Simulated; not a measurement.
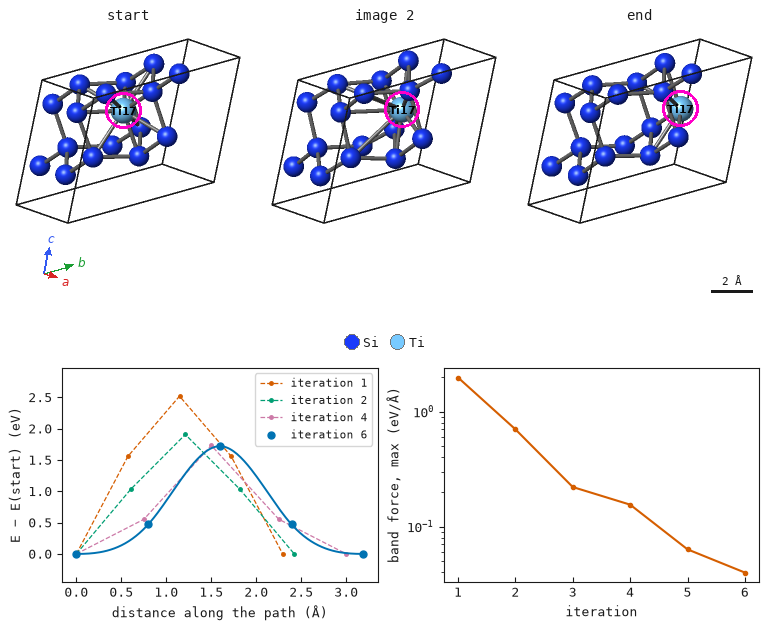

NEB run on Si with an interstitial Ti (17 atoms in the cell). Images are numbered from 0 (start) to 4 (end). The plot follows the band through its iterations. A ball-and-stick model of the reduced simulation cell (origin moved), seen slightly off an axis. The moving atom is ringed, with any periodic copies. Lengths and directions refer to the drawn axes. Bonds to atoms that aren't drawn are left out.

Method: DFT PBE, scalar-relativistic, plane waves, PAW. Settings: plane-wave cutoff 420 eV; k-point mesh 2 × 2 × 2; Fermi-Dirac smearing 0.05 eV; 3 movable images; climbing image; force threshold 0.05 eV/Å; iteration limit 10.

Q: Did the band converge, and can the barrier be trusted?

A: The run is converged, with reservations. The band converged in 6 iterations. The largest component of the band force went from 2 to 0.04 eV/Å. The climbing image converged on the top of the path. Its curvatures weren't checked. The iteration limit was low. The first iteration put the highest image at 2.52 eV. The barrier is about 1.72 eV in both directions, with image 2 at the top; the ends have the same energy.

Limits of the set-up: the k-point mesh may be coarse for a cell with partly filled bands; the periodic images lie only 7.7 Å apart, so the values are limited by the cell's size.

The run took 2.8 min on 1 thread of Arm Neoverse V1 (shared host), peak memory 0.76 GiB.

PAW datasets: the set soft_1.
